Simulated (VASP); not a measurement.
System: antifluorite-type Li$_{2}$O, space group Fm-3m, 3 atoms in the primitive cell.

```cif
data_structure
_symmetry_space_group_name_H-M 'P 1'
_symmetry_Int_Tables_number 1
_cell_length_a 3.1956
_cell_length_b 3.1956
_cell_length_c 3.1956
_cell_angle_alpha 60.000
_cell_angle_beta 60.000
_cell_angle_gamma 60.000
_cell_volume 23.07
loop_
_atom_site_label
_atom_site_type_symbol
_atom_site_fract_x
_atom_site_fract_y
_atom_site_fract_z
_atom_site_occupancy
O1 O 0.00000 0.00000 0.00000 1
Li1 Li 0.25000 0.25000 0.25000 1
Li2 Li 0.75000 0.75000 0.75000 1
```

VASP; PBE with D3(BJ) dispersion, VASP PAW PBE potentials, release 64 (O, Li_sv), no spin polarisation, no spin-orbit coupling, 10×10×10 k mesh, 520 eV cutoff, Gaussian smearing of 0.02 eV.

What will the density of states look like?

There is a gap; over the k points computed it is 5.10 eV (indirect; the smallest direct gap on the k mesh is 5.78 eV). Within the window shown, the tallest peak of the filled states lies 1.1 eV under the valence-band top, at about 3.2 states per eV and cell.

LDA, GGA and most meta-GGA functionals understate gaps. The cell was built by a generator and needn't be a form met in nature. The cell was built from a pattern and not relaxed, so its bond lengths can be off.

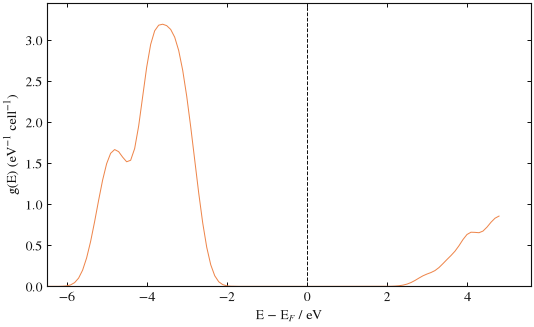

Density of states. Energies are counted from the Fermi level, put mid-gap where there is a gap. The DOS curve is built from the levels of the k mesh with Gaussians 0.55 eV wide, which also blur the band edges; ripples of that width can come from the mesh.

Cost: the PBE+D3(BJ) band structure behind this (3 atoms in its input) took 10 s (wall time) on one MPI rank of Intel Xeon 6975P-C (Granite Rapids). Command: `mpirun -np 1 vasp_std > vasp.out`. The host was shared with other jobs.
